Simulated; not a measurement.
ZrTi$_{2}$O$_{6}$

Input file:

```
crystal:
  lattice:
    - [3.5193195734, 0.0, 0.0]
    - [-1.7596597867, 3.0478201546, 0.0]
    - [0.0, 0.0, 8.3928478788]
  atoms:
    - { symbol: Zr, position: [0.0, 0.0, 0.0] }
    - { symbol: Ti, position: [0.6666666667, 0.3333333333, 0.3441158827] }
    - { symbol: Ti, position: [0.3333333333, 0.6666666667, 0.6558841173] }
    - { symbol: O, position: [0.3333333333, 0.6666666667, 0.4205026543] }
    - { symbol: O, position: [0.0, 0.0, 0.7327244526] }
    - { symbol: O, position: [0.6666666667, 0.3333333333, 0.0928165531] }
    - { symbol: O, position: [0.6666666667, 0.3333333333, 0.5794973457] }
    - { symbol: O, position: [0.3333333333, 0.6666666667, 0.9071834469] }
    - { symbol: O, position: [0.0, 0.0, 0.2672755474] }
basis:
  ecutwfc: 420
kpoints:
  mp_grid: { grid: [12, 12, 4] }
hamiltonian:
  xc: pbe
scf:
  occupations: { method: gaussian, width: 0.02 }
output:
  forces: true
  stress: true
  eigenvalues: true
  write_density: true
  write_potential: true
  elf: true
  volumetric_format: npy
relax:
  adjacent_minimum: "off"
  f_tol: 0.01
  max_steps: 80
  cell: { stress_tol: 0.05 }
```

Launched as:

```sh
dft run input.yaml --threads 1 --pin off --max-ram 2560MiB --backend cpu --events-out ev --progress --plain --runs-dir out
```

Below, planes, directions and counts refer to the conventional cell (a = 3.52 Å, b = 3.52 Å, c = 8.39 Å, α = 90.00°, β = 90.00°, γ = 120.00°).

The fields are those of the run's last geometry, not of the input's.

Space group P-3m1; a structure generated by program, which may or may not match a known phase; computed without spin polarisation.

Method: DFT PBE, scalar-relativistic, plane waves, PAW.

Core electrons are frozen (PAW), and the valence fields are smoothed inside the atomic spheres.

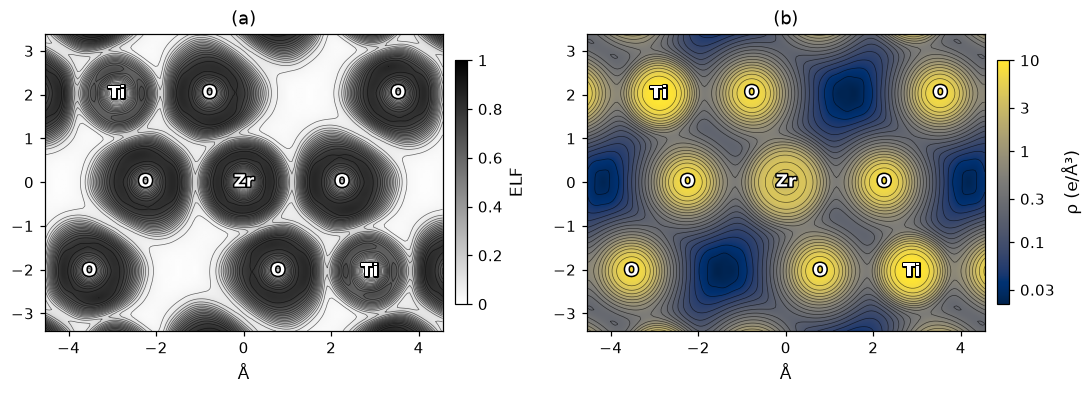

Figure 1. (a) electron localisation function; (b) valence charge density (pseudo) on the (110) plane of the conventional cell.

> Read the bonding off the picture.

- The plane passes through Zr, Ti and O nuclei.
- Zr–O (2.18 Å): the density is about 0.56 e/Å³ at the midpoint; the ELF peaks at about 0.85 in the valence shell of O, 0.6 Å from its nucleus, and drops to about 0.20 between the two atoms; no shared electron pair shows on this line.
- Ti–O (2.11 Å): ρ is about 0.49 e/Å³ halfway; the ELF peaks at about 0.85 in the valence shell of O, 0.7 Å from its nucleus, and is about 0.20 at the midpoint: no localised pair shows between them.
- Zr–O (2.25 Å): the density is about 0.48 e/Å³ at the midpoint; the ELF peaks at about 0.85 in the valence shell of O, 0.6 Å from its nucleus, and drops to about 0.15 between the two atoms: no localised pair shows between them.
- Between the atoms the lowest density in this plane is 0.02 e/Å³.
- The features right at Zr and Ti lie inside the PAW spheres, where the map follows smoothed inner orbitals and isn't to be read closely.

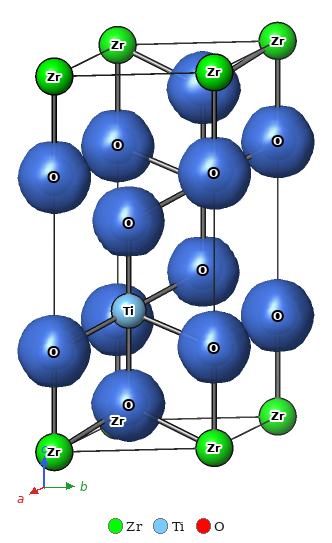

Figure 2. Isosurface of the electron localisation function at 0.75 (blue), seen slightly off an axis. Only the valence region is drawn (cores and ρ < 0.01 e/Å³ removed). Sticks mark near contacts.

> Describe the localisation domains.

The ELF exceeds this value in six regions wrapped around O (the valence shell of each), counted in one cell of 9 atoms. Any copies at cell faces, edges or corners count once. Along the contacts the grid gives the following. Ti–O (1.98 Å): the ELF peaks at about 0.85 in the valence shell of O, 0.6 Å from its nucleus, and is about 0.25 at the midpoint: no shared electron pair shows on this line.

> Metal or insulator at this level of theory?

It is gapped, with a Kohn–Sham gap of 1.6 eV on the k-point mesh, an upper bound to the gap of this method.

A run of the PBE cell relaxation behind this (9 atoms in its input) needed 66 s of wall time on one thread of Arm Neoverse V1, with a peak memory of 0.52 GiB. The host was shared, and the program was a development build.
